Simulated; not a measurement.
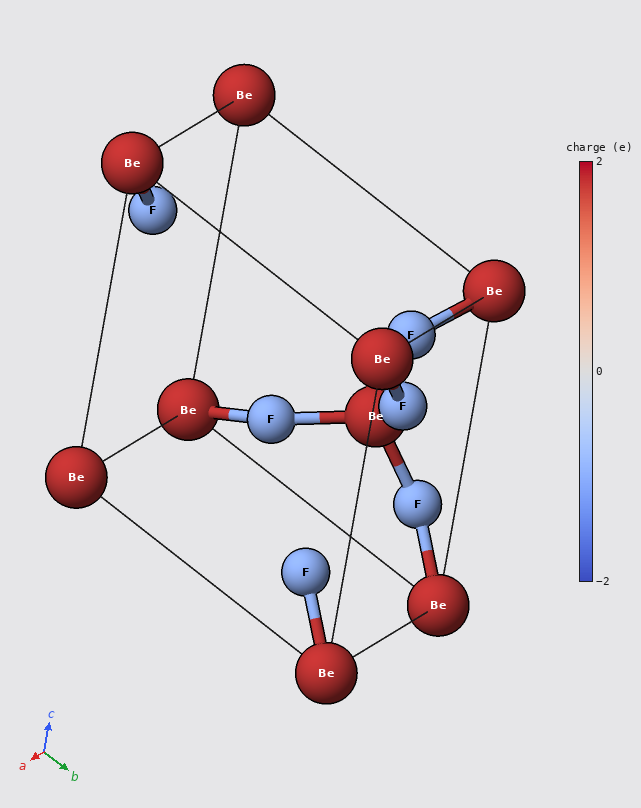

This ball-and-stick model is shown slightly off an axis. Thin lines show the cell (the run's own, in a reduced setting), with boundary atoms drawn in all their periodic places. The atoms of this BeF2 cell are coloured by their Bader charge.

The calculation used an electronic-structure code, DFT r2SCAN, scalar-relativistic, plane waves, PAW, with plane waves up to 500 eV, k-points about 0.23 Å⁻¹ apart, Gaussian smearing of 0.02 eV, no spin polarisation.

**Describe the charge distribution among the elements.**

Most positive: Be; most negative: F. Charges: about Be +1.8 e; F -0.9 e.

The structure comes from a structure type filled with these elements by a generator (whether the compound takes this form wasn't checked). Earlier steps of the study may have refined or changed the cell and positions. The program was used for an electronic-structure calculation on it.

Time and hardware: the r2SCAN single point behind this (6 atoms in its input) took 2.6 min on one thread of Arm Neoverse V1, with a peak memory of 0.66 GiB. The host was shared with other jobs. The program was a development build.
